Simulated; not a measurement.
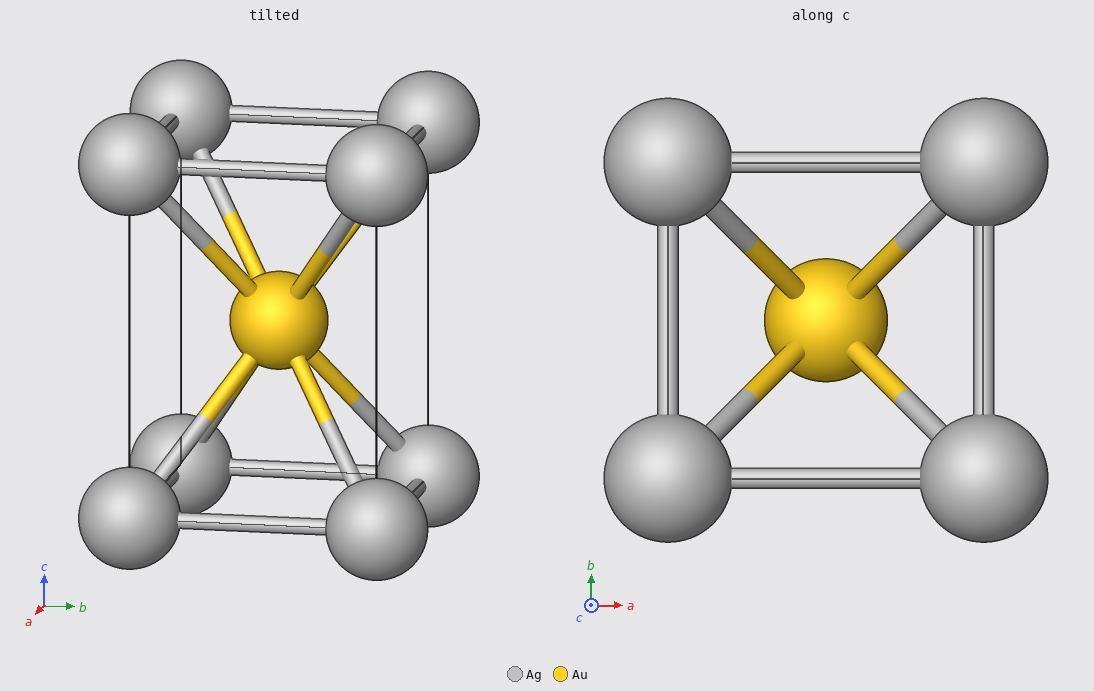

This ball-and-stick model is shown slightly off an axis and along the c axis. The conventional unit cell is drawn as a box.

AgAu, CuAu (L1₀) type, space group P4/mmm (No. 123), a = 2.918 Å, b = 2.918 Å, c = 4.190 Å, α = 90.00°, β = 90.00°, γ = 90.00°. The initial geometry was a structure type filled with these elements by a generator (whether the compound takes this form wasn't checked). Earlier steps of the study may have refined or changed the cell and positions. It was run through an electronic-structure code as a DFT input.

This one geometry was computed with an electronic-structure code (DFT, plane waves, PAW) at four levels of theory: LDA, r2SCAN, PBE with spin-orbit coupling and PBE.

**Which level gives the highest pressure at this volume, and what does that say about its equilibrium volume?**

Highest: PBE (0.0 GPa), which points to the largest equilibrium volume. Lowest, with the smallest volume: LDA (-11.9 GPa). Levels within 0.5 GPa of each other can't be told apart.

**How does the band gap change with the level of theory?**

All levels give a metal.

**Collect the results in a table.**

| level | cutoff (eV) | k-mesh of the run's cell | gap (eV) | pressure (GPa) |
| --- | --- | --- | --- | --- |
| LDA | 420 | 18×18×14 | metal | -11.9 |
| r2SCAN | 500 | 18×18×14 | metal | -3.1 |
| PBE with spin-orbit coupling | 420 | 18×18×14 | metal | -0.8 |
| PBE | 420 | 18×18×14 | metal | 0.0 |

Gaps are taken on the k-mesh or band path of each run.

Wall time of the runs with 2 atoms in the input: LDA single point, 25 s; PBE single point, 25 s; r2SCAN single point, 43 s; PBE single point with spin-orbit coupling, 63 s. They ran on one thread of Intel Xeon 6975P-C (Granite Rapids). Each time covers all that its run computed. The hosts were shared, so the times are rough. The program was a development build.
